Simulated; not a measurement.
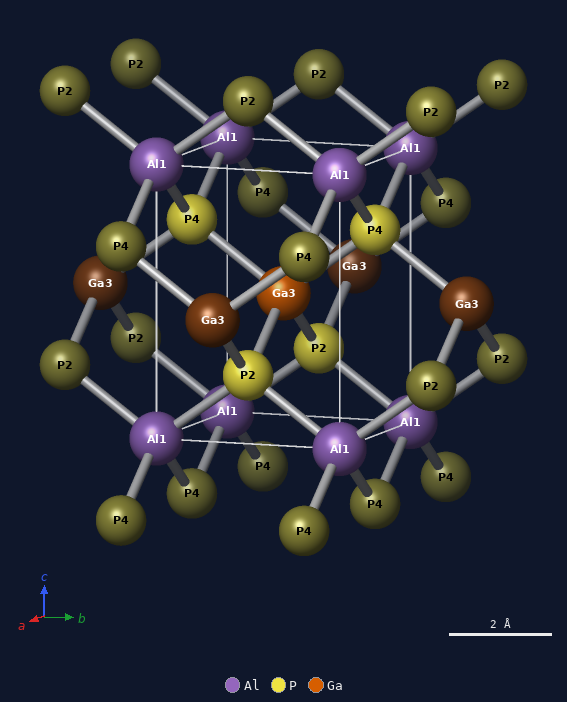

Fig. 1: The structure (ball-and-stick view of the cell of the calculation, seen slightly off an axis; neighbours outside the cell are drawn fainter; atoms are numbered from 1 in the order of the input). An atom can appear more than once, as a periodic image. Near neighbours in the periodic cell (some may lie outside the picture): Al has 4 P at 2.37 Å; P has 2 Al at 2.37 Å and 2 Ga at 2.37 Å; Ga has 4 P at 2.37 Å.

Run report: AlGaP₂, single-point calculation

- system: AlGaP₂ (P-4m2, 4 atoms in the cell)
- method: DFT, HSE06, plane waves, PAW, no spin polarisation (unnamed code)

The structure was built on a prototype by a generator; it need not be a known phase. The geometry comes from this level: r2SCAN. Figures and captions count atoms from 1; the log counts them from 0 in places.

## What the program printed
```
Warning: output.stress: scf.convergence.dr2_threshold = 1e-7 eV (the SCF's general default) is looser than the 4e-10 eV advised for a printed stress (1e-10 eV for each atom of the cell: 4). What an SCF threshold leaves in a stress goes as its square root, and in the free energy as the threshold itself, and one threshold admits the most on a small cell: of the crystals measured, under no hybrid functional and no lock of the moments, on runs that ended without the residual-converged pass, on stresses that held no estimate of that error, the worst erred by over 100 MPa in a component at 1e-7 eV an atom and by under 5 at 1e-10. Set scf.convergence.dr2_threshold to 4e-10 eV or tighter. The threshold is an SCF's pass mark: one that does not reach it within its budget of iterations ends unconverged, or closes short of it on a stop that the run arms, and scf.convergence.dr2_threshold's page says what that costs each kind of run
Warning: output.stress: scf.exx.energy_threshold = 1e-6 eV is looser than the 4e-8 eV advised for a stress under a hybrid functional (1e-8 eV for each atom of the cell: 4). Every SCF of the exchange loop can meet its threshold on dr2 while the loop round them stops early: no threshold on dr2 bounds what that leaves in the stress. Set scf.exx.energy_threshold to 4e-8 eV or tighter. The threshold is the loop's pass mark: a loop that does not reach it within its budget of cycles ends unconverged, and scf.exx.energy_threshold's page has the law
scf.n_extra_bands = 5 over 13 filled bands (N_el = 26.0): the run solves 18 bands
Engine: dft, aarch64-unknown-linux-gnu
Pseudopotentials: kind: paw
Pseudopotential: Al, paw, valence charge 3, recommended cutoff 420 eV (normal), Al.paw
Pseudopotential: P, paw, valence charge 5, recommended cutoff 420 eV (normal), P.paw
Pseudopotential: Ga, paw, valence charge 13, recommended cutoff 420 eV (normal), Ga.paw
Functional definition: HSE06
  parameter a = 0.25
  parameter omega = 0.11/bohr
  exchange = pbe_x - a*pbe_x_sr(omega) + a*exact_x_sr(omega)
  correlation = pbe_c
davidson cushion auto → on  (no smearing: the cushion is to keep the highest requested band from converging to the state above it; pin scf.eigensolver.cushion to override)
Crystal: 4 atoms, lattice volume = 81.665 Å³
Basis set: ecut = 420 eV, 1611 PW (Γ), exchange–correlation on 54×54×80 points (8 copies of the dense FFT grid, shifted against one another)
Bands: 18, of which v1, the nominal top of the filled ones, is band 13 counted from 1 (12 counted from 0)
Symmetry: 8 space group operations
Space group: P-4m2 (ITA 115), of the structure as read, at distance tolerance 4.3e-5 Å
k-points: 18 of 64 (time reversal used)
Non-local potential: Al, projectors of the file, l = 0: 2, l = 1: 2, l = 2: 1
Non-local potential: P, projectors of the file, l = 0: 2, l = 1: 2, l = 2: 2
Non-local potential: Ga, projectors of the file, l = 0: 2, l = 1: 2, l = 2: 3, l = 3: 1
PAW form: soft (Blöchl's): semilocal exchange-correlation on the pseudo side does not see the compensation charge
PAW frozen core: Al, regenerated for the run's functional, and the local potential with it (the file was generated under x = pbe(κ = 0.804, μ = 0.2195149727645171), c = pbe(β = 0.06672455060314922))
PAW frozen core: P, regenerated for the run's functional, and the local potential with it (the file was generated under x = pbe(κ = 0.804, μ = 0.2195149727645171), c = pbe(β = 0.06672455060314922))
PAW frozen core: Ga, regenerated for the run's functional, and the local potential with it (the file was generated under x = pbe(κ = 0.804, μ = 0.2195149727645171), c = pbe(β = 0.06672455060314922))
PAW one-centre angular grid: Al, 110 points (default); XC on 64 Gauss nodes
PAW one-centre angular grid: P, 110 points (default); XC on 64 Gauss nodes
PAW one-centre angular grid: Ga, 590 points (default); XC on 64 Gauss nodes
Initial density: superposition of atomic densities (neutral atoms: chi_scale 0, normalization atom), corrected by the library's trained network
Initial wavefunctions: pseudopotential atomic-orbital guess
Functional: x = pbe(κ = 0.804, μ = 0.2195149727645171), c = pbe(β = 0.06672455060314922), warm-up for x = pbe(κ = 0.804, μ = 0.2195149727645171) + 0.25 (exact − pbe) at short range (hse, ω = 0.20786987370883472 Å⁻¹), c = pbe(β = 0.06672455060314922); HSE06 as pw.x's `hse` composes it (authors' and Libxc's form: `xc: wpbeh`)
SCF iter   1: F=—  HF=-5833.891880 eV  |F-HF|=—  |Δ(HF+E_count)|=         —  Δρ=1.32e-3  dr2=1.79e-3  ethr=1.77e-3  ⟨swp⟩=9.1  Hψ=1697  notcnv=0
preconditioner: auto → none  [insulator: Δε(μ)=1.608 eV  Ē_g=12.689 eV  n_scr=14 (ndim 8)  ℏωp=21.0 eV  f_vac=0.000]
iter 2 solved again at ethr=6.33e-7 eV; its pass at ethr=6.88e-6 eV (dr2=1.64e-4 eV) is discarded
SCF iter   2: F=-5833.892830 eV  HF=-5833.892799 eV  |F-HF|=3.07e-5  |Δ(HF+E_count)|=   9.20e-4  Δρ=4.87e-4  dr2=1.65e-4  ethr=6.33e-7  ⟨swp⟩=3.0  Hψ=1997  notcnv=0  defer=6
SCF 1 stopped early in 2 iterations: F = -5833.892830 eV  dr2 = 1.65e-4
  greatest PAW one-centre occupation: 0.994 electrons in one spin orbital (limit 2), on the Ga atom at site 2 (counted from 0), in its partial waves of l = 2
Initial density: handed on by an earlier stage of this run
Initial wavefunctions: those handed on with the density
Functional: x = pbe(κ = 0.804, μ = 0.2195149727645171) + 0.25 (exact − pbe) at short range (hse, ω = 0.20786987370883472 Å⁻¹), c = pbe(β = 0.06672455060314922); HSE06 as pw.x's `hse` composes it (authors' and Libxc's form: `xc: wpbeh`)
Exchange kernel: α = 0.2500, screened, ω = 0.2079 Å⁻¹, Wigner–Seitz truncation, v(0) = 1036.3530 eV·Å³, q-mesh 4×4×4, nearest image of the exchange supercell L = 15.47 Å, pair-density grid 18×18×24, without the augmentation charges, whose exchange is taken in its separable form by FFT convolution over the k-point mesh (sized by the pseudopotential files, 25×25×40 at the most), smooth part of the exact exchange by density-matrix convolution
Frozen-core exchange: fock
SCF iter   1: F=—  HF=-5835.983307 eV  |F-HF|=—  |Δ(HF+E_count)|=         —  Δρ=9.16e-3  dr2=2.88e-2  ethr=6.33e-6  ⟨swp⟩=6.8  Hψ=1735  notcnv=0
preconditioner: auto → none  [insulator: Δε(μ)=2.269 eV  Ē_g=14.989 eV  n_scr=14 (ndim 8)  ℏωp=21.0 eV  f_vac=0.000]
SCF iter   2: F=—  HF=-5835.969115 eV  |F-HF|=—  |Δ(HF+E_count)|=   1.42e-2  Δρ=2.03e-3  dr2=3.72e-3  ethr=6.33e-6  ⟨swp⟩=4.1  Hψ=1272  notcnv=0
SCF iter   3: F=—  HF=-5835.978161 eV  |F-HF|=—  |Δ(HF+E_count)|=   9.05e-3  Δρ=2.38e-3  dr2=1.80e-3  ethr=6.33e-6  ⟨swp⟩=4.2  Hψ=1179  notcnv=0
SCF iter   4: F=—  HF=-5835.977875 eV  |F-HF|=—  |Δ(HF+E_count)|=   2.86e-4  Δρ=9.00e-4  dr2=3.45e-4  ethr=6.33e-6  ⟨swp⟩=2.0  Hψ=720  notcnv=0
SCF iter   5: F=—  HF=-5835.977880 eV  |F-HF|=—  |Δ(HF+E_count)|=   4.92e-6  Δρ=8.10e-5  dr2=2.81e-5  ethr=9.09e-7  ⟨swp⟩=3.1  Hψ=860  notcnv=0
SCF iter   6: F=—  HF=-5835.978146 eV  |F-HF|=—  |Δ(HF+E_count)|=   2.66e-4  Δρ=1.52e-4  dr2=1.78e-5  ethr=4.09e-8  ⟨swp⟩=4.6  Hψ=1316  notcnv=0  defer=1
SCF iter   7: F=-5835.978135 eV  HF=-5835.978137 eV  |F-HF|=1.48e-6  |Δ(HF+E_count)|=   9.38e-6  Δρ=2.54e-5  dr2=1.81e-6  ethr=4.09e-8  ⟨swp⟩=4.1  Hψ=1106  notcnv=0
SCF 2 stopped early in 7 iterations: F = -5835.978135 eV  dr2 = 1.81e-6
  Residual-converged pass: ⟨swp⟩=3.9  Hψ=858  notcnv=0  max |occ|·‖R‖ = 6.3e-6 eV (tolerance 6.7e-6 eV)  dr2=1.82e-6  dr2_onsite=4.27e-8  max |Δocc| = 0.0e0
  greatest PAW one-centre occupation: 0.995 electrons in one spin orbital (limit 2), on the Ga atom at site 2 (counted from 0), in its partial waves of l = 2
hybrid outer 1: dexx = +1.125e-2 eV, tail = 3.10e-5 eV
Exchange kernel: α = 0.2500, screened, ω = 0.2079 Å⁻¹, Wigner–Seitz truncation, v(0) = 1036.3530 eV·Å³, q-mesh 4×4×4, nearest image of the exchange supercell L = 15.47 Å, pair-density grid 18×18×24, without the augmentation charges, whose exchange is taken in its separable form by FFT convolution over the k-point mesh (sized by the pseudopotential files, 25×25×40 at the most), smooth part of the exact exchange by density-matrix convolution
Frozen-core exchange: fock
SCF iter   1: F=—  HF=-5835.977965 eV  |F-HF|=—  |Δ(HF+E_count)|=         —  Δρ=4.15e-5  dr2=3.17e-6  ethr=5.96e-7  ⟨swp⟩=3.4  Hψ=784  notcnv=0
preconditioner: auto → none  [insulator: Δε(μ)=2.296 eV  Ē_g=14.861 eV  n_scr=14 (ndim 8)  ℏωp=21.0 eV  f_vac=0.000]
SCF iter   2: F=—  HF=-5835.977964 eV  |F-HF|=—  |Δ(HF+E_count)|=   5.81e-7  Δρ=1.72e-5  dr2=2.74e-7  ethr=1.14e-8  ⟨swp⟩=4.2  Hψ=1026  notcnv=0  defer=1
SCF iter   3: F=—  HF=-5835.977965 eV  |F-HF|=—  |Δ(HF+E_count)|=   9.07e-7  Δρ=9.70e-6  dr2=1.35e-7  ethr=5.02e-10  ⟨swp⟩=4.6  Hψ=1107  notcnv=0  defer=1
SCF iter   4: F=—  HF=-5835.977965 eV  |F-HF|=—  |Δ(HF+E_count)|=   3.34e-8  Δρ=1.25e-6  dr2=4.26e-9  ethr=4.84e-10  ⟨swp⟩=3.1  Hψ=846  notcnv=0  defer=1
SCF iter   5: F=-5835.977965 eV  HF=-5835.977965 eV  |F-HF|=1.11e-9  |Δ(HF+E_count)|=   1.67e-8  Δρ=1.60e-6  dr2=1.97e-9  ethr=7.23e-12  ⟨swp⟩=4.8  Hψ=1286  notcnv=0  defer=5
SCF 3 converged in 5 iterations: F = -5835.977965 eV  dr2 = 1.97e-9
  Residual-converged pass: ⟨swp⟩=2.8  Hψ=667  notcnv=0  max |occ|·‖R‖ = 6.1e-7 eV (tolerance 6.3e-7 eV)  dr2=1.97e-9  dr2_onsite=1.61e-10  max |Δocc| = 0.0e0
```

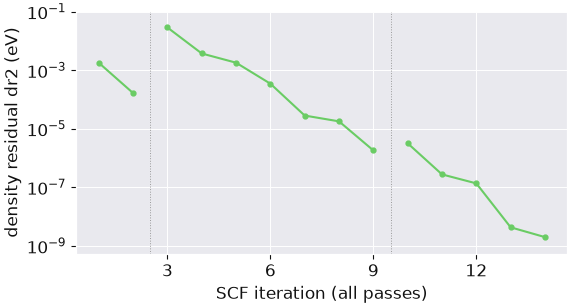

Fig. 2: Convergence of the self-consistent field: density residual dr2 against the SCF iteration. The run starts with a semilocal functional; after that each stretch between dotted lines is one SCF of the hybrid functional between two exact rebuilds of the exchange operator by the outer loop. Early passes are stopped at a loose threshold. The passes take 2, 7 and 5 iterations.

```
hybrid outer 2: dexx = +9.881e-7 eV, tail = 1.85e-8 eV, Δε = 3.84e-3 eV (about 1.06e-4 eV left of the loop's levels), ΔF = 6.62e-3 eV/Å (tail 7.66e-4)
the search or the solves at the SCF's close seem to have found levels that the self-consistency loop had missed (the run counts 3). By its estimate they hold under 1e-12 electrons; where the run keeps them, the occupations were computed again with them
NSCF: frozen V_eff on 8 k-points
hybrid SCF converged: 2 outer / 12 inner (+2 warm-up), last move |dexx| = 9.88e-7 eV, tail = 1.85e-8 eV
Stability not checked: this state was not tested for a lower state beside it, because the functional holds exact exchange (a hybrid, or Hartree-Fock), whose exchange loop this test does not read (fock_operator; see scf.lower_state_search)
Free energy (F): -5835.977965 eV
Frozen-core exchange: fock
Harris-Foulkes:  -5835.977965 eV  (|F-HF|=1.11e-9)
Internal energy: -5835.977965 eV  (E = F + TS)
E sigma→0 (E₀):  -5835.977965 eV
Fermi energy:    5.535207 eV
--- Per-component energies (eV) ---
  E_band       = -107.641267
  E_kinetic    = 279.212744
  E_local      = -2590.106443  (includes V_loc(G=0)·N_el)
  E_nonlocal   = 504.000714
  E_hartree    = 1195.297653
  E_xc         = -188.558480
  E_vxc        = -169.288960  (∫ρ·V_xc dr)
  E_exx        = -68.138606  (= α·E_x^exact, valence–valence)
  E_paw        = -3574.691167  (= ΣΔE_a)
  E_vpaw       = -385.777346  (= ΣTr[D̂ρ^β])
  E_aug_tail   = -0.000108  (compensation charges beyond the density's cutoff)
  E_ewald      = -1392.910364
  E_core_change = -0.083906  (= ΣΔE_core)
  E_smearing   = -0.000000  (= −TS)
  E_closure    = -0.000000  (closes the sum)
  Σ components = -5835.977965   (vs F -5835.977965, Δ=-9.09e-13)
--- Forces (eV/Å), atoms counted from 1 ---
  atom   1  Al    -0.00000000     0.00000000     0.00000000
  atom   2  P      0.00000000     0.00000000    -0.05234533
  atom   3  Ga    -0.00000000     0.00000000     0.00000000
  atom   4  P      0.00000000     0.00000000     0.05234533
  max |Σ_I F_I| component: 1.39e-17 eV/Å
--- Stress (GPa, compression-positive) ---
        0.596921       0.000000      -0.000000
        0.000000       0.596921       0.000000
       -0.000000       0.000000      -0.062559
  P = ⅓ Tr σ = 0.3771 GPa (3.771 kbar)
--- Band table (eV; the first three rows and the last of 18) ---
  k-point 0: bands = ["-11.3794", "-11.3133", "-11.3133", "-11.2597", "-11.2297", "-7.6812", "-4.7886", "-0.9963", "2.9233", "2.9233", "5.5205", "5.5352", "5.5352", "7.8890", "8.2159", "9.2668", "10.6729", "10.6729"]
  k-point 1: bands = ["-11.3806", "-11.3135", "-11.3135", "-11.2590", "-11.2297", "-7.4174", "-5.4996", "0.0190", "3.1822", "3.1822", "4.2216", "4.9533", "4.9533", "8.0310", "8.9681", "9.9691", "10.3875", "11.5771"]
  k-point 2: bands = ["-11.3817", "-11.3138", "-11.3138", "-11.2583", "-11.2297", "-6.8153", "-6.4340", "1.6642", "2.4423", "3.7894", "3.7894", "4.0807", "4.0807", "8.6501", "8.9945", "10.3479", "10.3630", "13.2822"]
  k-point 17: bands = ["-11.3593", "-11.3593", "-11.2789", "-11.2556", "-11.2378", "-4.7263", "-4.7263", "-1.2243", "-0.1183", "1.8139", "1.9836", "2.2075", "2.2075", "10.8577", "10.8577", "11.7840", "12.3136", "12.3738"]
```

## File bands.tsv
```
# k_distance	band_0	band_1	band_2	band_3	band_4	band_5	band_6	band_7	band_8	band_9	band_10	band_11	band_12	band_13	band_14	band_15	band_16	band_17
# fermi_ev = 5.535207
# lock_threshold_ev = 1e-6
# [0, 0, 0] at k_distance = 0.000000
# [0, 0.5, 0] at k_distance = 0.812223
# [0.5, 0.5, 0] at k_distance = 1.624447
# [0, 0, 0.5] at k_distance = 2.909219
# [0, 0.5, 0.5] at k_distance = 3.721443
# [0.5, 0.5, 0.5] at k_distance = 4.533666
# [0.463542, 0.463542, 0] at k_distance = 5.115251
# [0, 0, 0.05] at k_distance = 6.181707
# levels_relative_to = fermi_ev
# free_energy_ev = -5835.977965
# largest_residual_norms_ev = 6.184e-4 1.062e-3 1.158e-3 1.389e-3 1.278e-3 4.367e-4 1.924e-4 4.450e-4 5.499e-4 5.635e-4 9.293e-4 6.236e-4 6.243e-4 1.047e-3 1.291e-3 8.785e-4 1.003e-3 1.120e-3
0.000000	-16.914620	-16.848515	-16.848515	-16.794916	-16.764883	-13.216417	-10.323839	-6.531525	-2.611866	-2.611866	-0.014677	0.000000	0.000000	2.353797	2.680716	3.731641	5.137673	5.137673
0.812223	-16.897809	-16.872419	-16.846694	-16.780075	-16.776042	-11.475479	-11.205641	-5.649583	-4.881713	-3.348759	-3.298852	-1.147062	-1.068631	4.293421	4.409085	6.787532	7.018084	7.101881
1.624447	-16.892611	-16.892611	-16.814124	-16.791251	-16.774186	-10.333632	-10.333632	-7.061377	-6.020810	-2.582845	-2.581177	-2.581177	-2.570016	2.296162	2.296162	2.441614	3.388495	12.160452
2.909219	-16.916894	-16.849017	-16.849017	-16.793552	-16.764881	-12.350537	-11.969187	-3.870984	-3.092878	-1.745757	-1.745757	-1.454543	-1.454543	3.114880	3.459285	4.812698	4.827745	7.746965
3.721443	-16.901020	-16.872637	-16.847043	-16.778476	-16.775950	-11.318680	-11.040939	-6.892047	-6.331920	-1.087616	-1.048062	-0.955206	-0.932264	2.603770	3.581430	5.485632	5.522845	5.837386
4.533666	-16.894504	-16.894504	-16.814148	-16.790847	-16.772974	-10.261517	-10.261517	-6.759536	-5.653498	-3.721283	-3.551641	-3.327693	-3.327693	5.322445	5.322445	6.248802	6.778354	6.838570
5.115251	-16.892535	-16.892112	-16.815075	-16.790859	-16.774424	-10.413751	-10.329952	-6.995603	-5.965539	-2.641161	-2.627892	-2.555497	-2.552348	2.290717	2.406418	2.555830	3.461598	11.740942
6.181707	-16.914669	-16.848515	-16.848515	-16.794874	-16.764878	-13.205700	-10.360857	-6.482123	-2.601340	-2.601340	-0.086311	-0.028174	-0.028174	2.341410	2.738477	3.790272	5.116137	5.178880
```

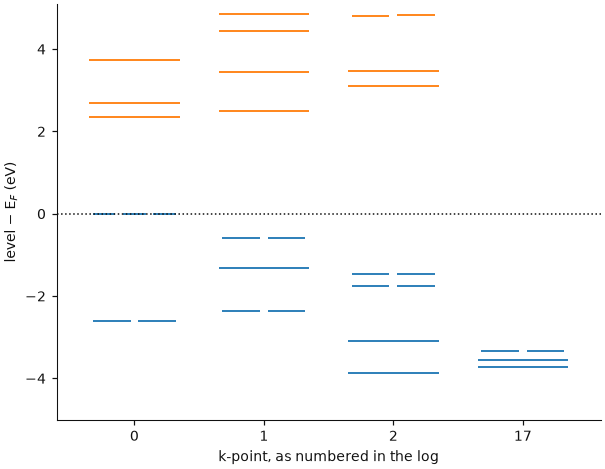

Fig. 3: Kohn–Sham levels near the Fermi level (dotted) at the few k-points that the log prints; levels within 0.02 eV of each other stand side by side. Among these points the highest filled and lowest empty levels are 2.35 eV apart; the gap on the full mesh, 2.30 eV, has an edge at a point that isn't printed.

This output came from the following input.

## The input
```yaml
crystal:
  lattice:
    - [3.867891887, 0.0, 0.0]
    - [0.0, 3.867891887, 0.0]
    - [0.0, 0.0, 5.4586812634]
  atoms:
    - { symbol: Al, position: [0.0, 0.0, 0.0] }
    - { symbol: P, position: [0.0, 0.5, 0.2498138055] }
    - { symbol: Ga, position: [0.5, 0.5, 0.5] }
    - { symbol: P, position: [0.5, 0.0, 0.7501861945] }
kpoints:
  mp_grid: { grid: [4, 4, 4] }
  band_path:
    path:
      - [0.0, 0.0, 0.0]
      - [0.0, 0.5, 0.0]
      - [0.5, 0.5, 0.0]
      - [0.0, 0.0, 0.5]
      - [0.0, 0.5, 0.5]
      - [0.5, 0.5, 0.5]
      - [0.463542, 0.463542, 0.0]
      - [0.0, 0.0, 0.05]
    npoints: 1
hamiltonian:
  xc: hse06
scf:
  occupations: { method: fixed }
  n_extra_bands: 5
output:
  forces: true
  stress: true
  eigenvalues: true
```

Launch command:
```bash
dft run input.yaml --threads 4 --pin off --max-ram 3686MiB --backend cpu --events-out ev --progress --plain --runs-dir out
```

## Results in brief

```json
{"quantity": "outcome", "value": "converged"}
{"quantity": "space group (tolerance 0.01 Å)", "value": "P-4m2 (115)"}
{"quantity": "electrons treated", "value": "26"}
{"quantity": "free energy", "value": "−5835.9780 eV"}
{"quantity": "Fermi energy", "value": "5.535 eV"}
{"quantity": "gap on the k-point mesh", "value": "2.30 eV"}
{"quantity": "pressure", "value": "0.38 GPa"}
{"quantity": "largest force (length of the vector)", "value": "0.052 eV/Å"}
{"quantity": "hardware", "value": "4 threads of Arm Neoverse V2, 24 GiB of memory available, shared host"}
{"quantity": "wall time", "value": "33 s (CPU time 2 min)"}
{"quantity": "peak memory", "value": "1.4 GiB"}
```

## Remarks

Warnings of the run: the exchange loop's threshold is looser than advised for the stress; the SCF threshold is looser than advised for the printed stress.
